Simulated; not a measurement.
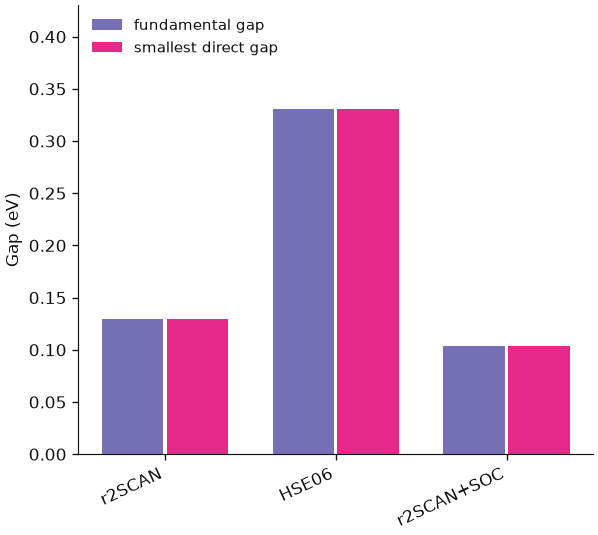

Gaps of GeSe, space group I4/mmm (No. 139), 2 atoms in the cell, rocksalt type, epitaxial (xy) strain +3.0%, at several levels of theory on one cell (plane waves and PAW; edges over the mesh and the special points).

### How does the gap depend on the level, and does its kind change?

In rising order: r2SCAN+SOC 0.10 eV, r2SCAN 0.13 eV and HSE06 0.33 eV. It is direct at every level.

Run times: 3 timed runs behind this took 3 to 66 s of wall time each, on 2 threads of AMD EPYC 7R13 (Zen 3), plus one NVIDIA H100 GPU for 2 of the runs. Shared hosts; development build.
